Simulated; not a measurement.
Structure of Re:

```yaml
crystal:
  lattice:
    - [2.58049, 0.00000, 0.00000]
    - [0.00000, 2.58049, 0.00000]
    - [0.00000, 0.00000, 2.58049]
  atoms:
    - { symbol: Re, position: [0.00000, 0.00000, 0.00000] }
```

It is based on the input geometry of an electronic-structure calculation (not necessarily at equilibrium); the starting structure was generated, so it need not be a known form of this composition.

> Which powder rings are expected with λ = 0.3100 Å and a flat detector at 600 mm? List the innermost 6, leaving out those under 3 % of the strongest.

```json
{"ring": "1", "radius": "72.5 mm", "2θ (°)": "6.89", "d (Å)": "2.58", "hkl": "100"}
{"ring": "2", "radius": "103.1 mm", "2θ (°)": "9.75", "d (Å)": "1.825", "hkl": "110"}
{"ring": "3", "radius": "126.9 mm", "2θ (°)": "11.94", "d (Å)": "1.490", "hkl": "111"}
{"ring": "4", "radius": "147.4 mm", "2θ (°)": "13.80", "d (Å)": "1.290", "hkl": "200"}
{"ring": "5", "radius": "165.7 mm", "2θ (°)": "15.44", "d (Å)": "1.154", "hkl": "210"}
{"ring": "6", "radius": "182.5 mm", "2θ (°)": "16.92", "d (Å)": "1.053", "hkl": "211"}
```

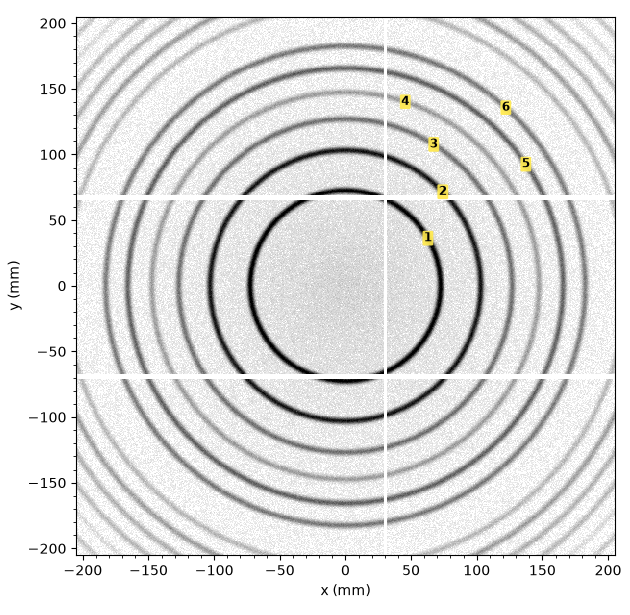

Simulated X-ray powder rings on a flat area detector normal to the beam: λ = 0.3100 Å, sample-to-detector distance 600 mm, axes in mm from the beam centre, beam polarised horizontally, for a fine-grained powder without texture. Kinematic intensities with B = 0.8 Å² for all atoms, without absorption; brightness goes as intensity to the power 0.5, clipped at the top, with counting noise. Reflections closer than the ring width show as one ring. The numbers mark the rings of the table.

Timing: the calculation behind this took 6.9 s of wall time on one thread of Intel Xeon Platinum 8259CL (Skylake/Cascade Lake). The command was `dft run input.yaml --threads 1 --pin off --max-ram 3584MiB --backend cpu --events-out ev --progress --plain --runs-dir out`. The host was shared with other jobs. The program was a development build.
